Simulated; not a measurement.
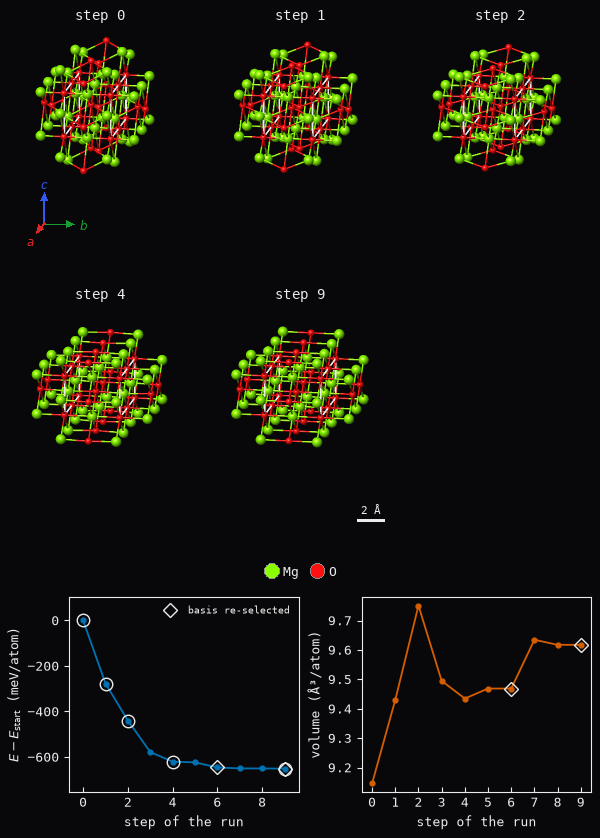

Frames of a relaxation of a crystal of MgO (a generated structure, set up in Pmma) (coarse preliminary run), marked on the history of the run. The picture is a ball-and-stick view of the cell of the calculation, seen slightly off an axis.

Level of theory: DFT PBE, scalar-relativistic, plane waves, PAW. Set-up: plane-wave cutoff 420 eV; k-point mesh 4 × 6 × 6; occupations gaussian; smearing width 0.1 eV; no spin polarisation; cell and atoms relaxed; force threshold 0.04 eV/Å; at most 70 steps.

### Describe the path.

The energy falls by 651 meV per atom in 7 accepted moves (9 points after the start). Largest force component: 3 eV/Å at the start, 0.00021 eV/Å at the end. Pressure: 37.30 GPa at the start and 0.07 GPa at the end. The SCF was repeated twice at an unchanged geometry on a basis and grid sized afresh for the cell, which shifted the energy by 22.4 meV per atom at most. The largest moves relative to the cell, 0.44 Å, are those of Mg and O atoms. Largest moves by element: O 0.44 Å, Mg 0.44 Å. The volume changes by +5.2 %, with a 6.200 → 6.018 Å (−2.9 %), b 3.530 → 4.248 Å (+20.3 %), c 3.343 → 3.010 Å (−10.0 %). Among the contacts that change: Mg–O 2.654 → 2.128 Å, Mg–Mg 2.632 → 3.007 Å, Mg–O 1.765 → 2.124 Å, Mg–O 1.953 → 2.128 Å. Bond angles that change, for instance: O–Mg–O 122.6° → 180.0°, Mg–O–Mg 122.6° → 180.0°, O–Mg–O 107.0° → 90.0°. The space group (tolerance 0.01 Å) goes from Pmma (No. 51) to I4/mmm (No. 139). Cost: 80 s on 1 thread of Arm Neoverse V1, on a shared host, peak memory 0.39 GiB. Energy changes below include the shifts from bases selected anew. From step 0 to 1: O atoms move most (0.07 Å), volume +3.1 %, energy −277 meV per atom. From step 1 to 2: O atoms move most (0.10 Å), volume +3.4 %, energy −162 meV per atom. From step 2 to 4: Mg atoms move most (0.30 Å), volume −3.2 %, energy −181 meV per atom. From step 4 to 9: Mg and O atoms move most (0.04 Å), volume +1.9 %, energy −30.6 meV per atom.

```
step  E − E(0), meV/atom  largest force component, eV/Å  pressure, GPa  volume, Å³/atom                      note
   0                0.00                         2.9933          37.30            9.146                          
   1             -277.40                         2.1008          20.36            9.430                          
   2             -439.76                         1.5498           6.93            9.751                          
   3             -578.43                         0.8582           4.10            9.495                          
   4             -620.52                         0.2910           0.44            9.435                          
   5             -623.74                         0.0144           0.25            9.469                          
   6             -646.19                         0.0142           2.78            9.469  same geometry, new basis
   7             -650.23                         0.0005          -0.24            9.635                          
   8             -650.42                         0.0002           0.01            9.617                          
   9             -651.14                         0.0002           0.07            9.617  same geometry, new basis
```
